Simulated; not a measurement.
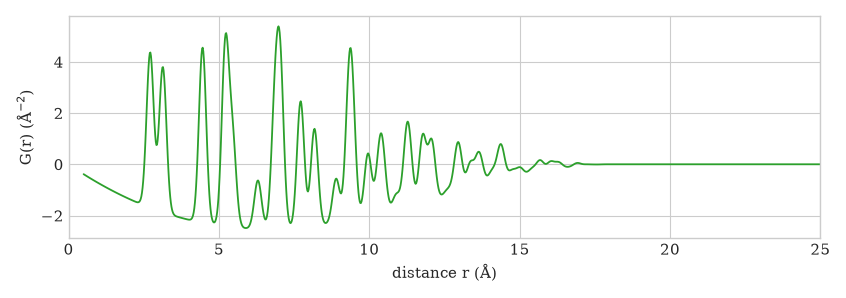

Simulated X-ray pair distribution function, G(r) = R(r)/r − 4πρ₀r, summed over the atomic distances of the structure with each pair weighted by the product of the atomic numbers (X-ray weights at Q = 0); every distance is a Gaussian of σ = 0.12 Å, for spherical particles of ZnAu with the bulk structure: the bulk G(r) is multiplied by the envelope of a sphere of diameter D, 1 − 3r/2D + r³/2D³, with no surface relaxation. The number density is 0.0641 atoms per Å³. Structure used: coordinates from a relaxation with DFT, PAW plane waves, r2scan; the starting structure was generated, so it need not be a known form of this composition.

### How large are the particles?

About 18 Å (1.8 nm): the signal vanishes at r = D, fading from view somewhat earlier.

### Roughly how many atoms does one particle hold?

About 200 (number density 0.0641 Å⁻³ times πD³/6).

Run time: the run behind this (2 atoms in its input) took 14 s of wall time on 2 threads (processor not recorded). Launch command: `dft run input.yaml --threads 2 --pin off --max-ram 2560MiB --backend cpu --events-out ev --progress --plain --runs-dir out`. The program was a development build.
